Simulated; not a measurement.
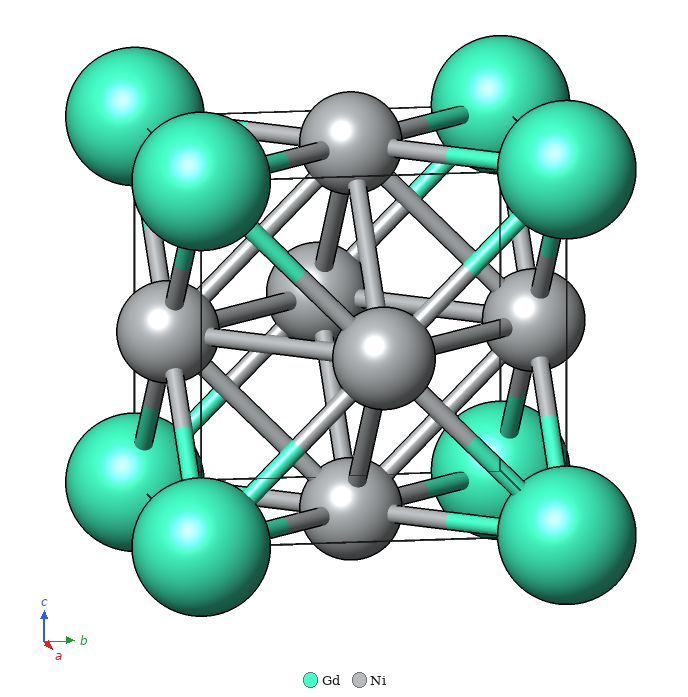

Ball-and-stick drawing of the structure, looking slightly off an axis. One conventional unit cell is outlined, and atoms on its boundary appear in each equivalent place.

GdNi3, Cu₃Au (L1₂) type, space group Pm-3m (No. 221), a = 3.878 Å, b = 3.878 Å, c = 3.878 Å, α = 90.00°, β = 90.00°, γ = 90.00°. The structure comes from a structure type filled with these elements by a generator (whether the compound takes this form wasn't checked). Earlier steps of the study, as a rule a relaxation of our own, may have changed the cell and positions, so they can lie some per cent off the listed ones. It went into a calculation with the program.

This one geometry was computed with an electronic-structure code (DFT, plane waves, PAW) at four levels of theory: PBE, PBEsol, LDA and r2SCAN.

Which level gives the highest pressure at this volume, and what does that say about its equilibrium volume?

Answer. Highest: PBE (0.0 GPa), which points to the largest equilibrium volume. Lowest, with the smallest volume: LDA (-11.9 GPa). Levels within 0.5 GPa of each other can't be told apart.

How does the band gap change with the level of theory?

Answer. All levels give a metal.

Collect the results in a table.

Answer.
| level | cutoff (eV) | k-mesh of the run's cell | gap (eV) | pressure (GPa) | absolute moment (μB/atom) |
| --- | --- | --- | --- | --- | --- |
| PBE | 420 | 8×8×8 | metal | 0.0 | 1.84 |
| PBEsol | 420 | 8×8×8 | metal | -7.0 | 1.84 |
| LDA | 420 | 8×8×8 | metal | -11.9 | 1.80 |
| r2SCAN | 500 | 8×8×8 | metal | -3.8 | 1.88 |

Gaps are taken on the k-mesh or band path of each run.

Cost: 4 timed runs behind this (inputs of 4 atoms) took 9.1 to 38 s of wall time each, on 2 threads of Arm Neoverse V2. Among them: LDA single point, 9.1 s; PBEsol single point, 9.1 s; r2SCAN single point, 38 s. Launch command: `dft run input.yaml --threads 2 --pin off --max-ram 2662MiB --backend cpu --events-out ev --progress --plain --runs-dir out`. The times give a sense of scale, and aren't a controlled comparison. The hosts were shared, so the times are rough. The program was a development build.
